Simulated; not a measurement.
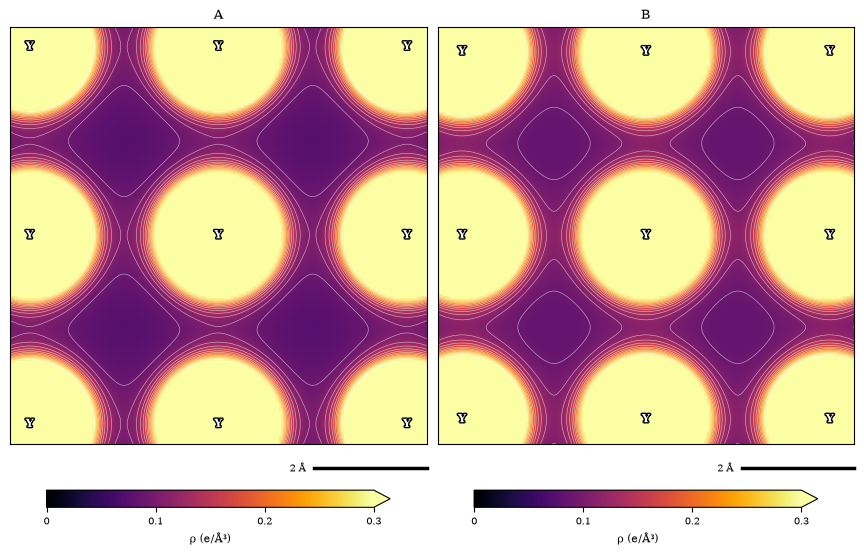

Y. The valence charge density (pseudo) of two cells that differ in size, on the (001) plane of each (indices in the axes of the calculation cell), at one length scale and on one colour scale: A has 37.6 Å³ an atom and B 34.9.

These are results of an electronic-structure code, DFT, r2SCAN, plane waves (500 eV) with PAW, scalar-relativistic, not measurements.

Core electrons are frozen (PAW), and the valence fields are smoothed inside the atomic spheres.

### What does the compression do to the bonding and the properties?

From the larger cell to the smaller, the shortest Y–Y contact goes from 3.35 to 3.27 Å, and the density at its midpoint from 0.1 to 0.11 e/Å³.

Run times: of two timed runs behind this, the shorter needed 7.1 s of wall time and the longer 7.4 s, on one thread of Intel Xeon Platinum 8259CL (Skylake/Cascade Lake). Shared hosts; development build.
